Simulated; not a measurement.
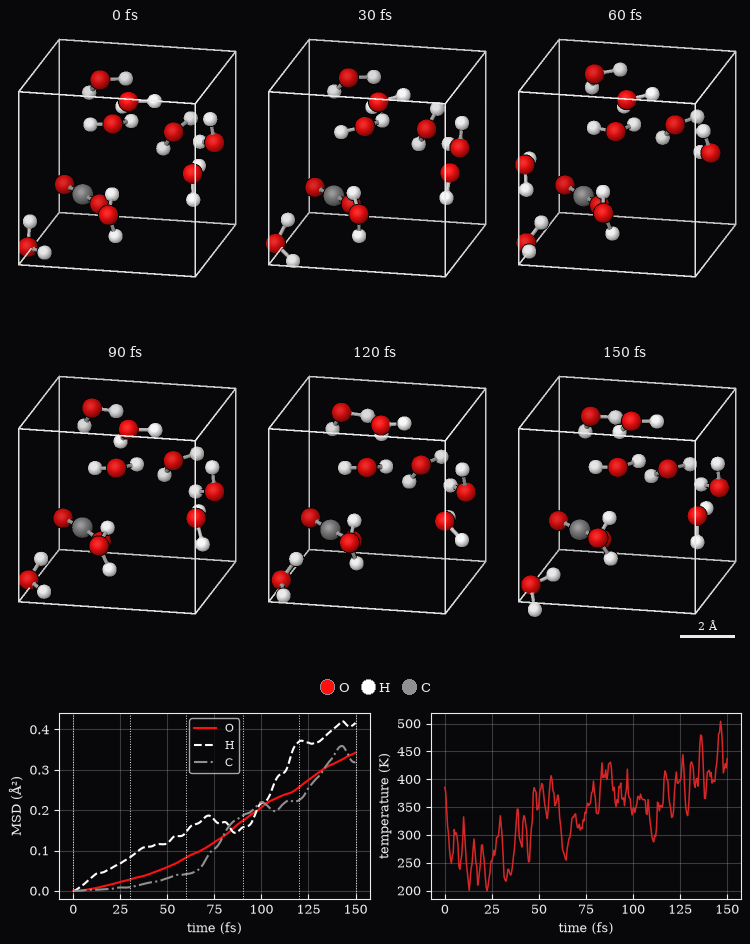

A Born-Oppenheimer molecular dynamics run of a periodic cell with 8 H2O + 1 CO2 at 1.021 g/cm³, 150 fs long. Frames and the history of the run. The picture is a ball-and-stick view of the simulation cell, seen from a free direction. Atoms that leave the cell re-enter on the other side.

The calculation used DFT PBE-D3(BJ), scalar-relativistic, plane waves, PAW. Run with plane-wave cutoff 420 eV; k-point mesh 1 × 1 × 1; Fermi-Dirac smearing 0.05 eV; Langevin thermostat (NVT); set temperature 400 K; time step 0.5 fs; friction 0.02 per fs.

> What do the frames and curves show?

Root-mean-square distances from the starting positions over the second half, with the common drift of all atoms taken out: H 0.54 Å, O 0.49 Å, C 0.48 Å. The heavy atoms stay within a fraction of a molecule's size of their starting places; so short a run doesn't tell a liquid from a solid. The mean temperature in the second half is 383 K (standard deviation 41 K). The potential energy still changes at the end, so equilibrium isn't shown. The potential energy in the second half lies on average 35.4 meV per atom above the first frame.

Limits of the set-up: the periodic images lie only 6.7 Å apart, so the values are limited by the cell's size.

Cost: the PBE-D3(BJ) dynamics run behind this (27 atoms in its input) needed 8.5 min of wall time on one thread of Arm Neoverse V1, with a peak memory of 0.41 GiB. Command: `dft run input.yaml --threads 1 --pin off --max-ram 3072MiB --backend cpu --events-out ev --progress --plain --runs-dir out`. The host was shared with other jobs. The program was a development build.
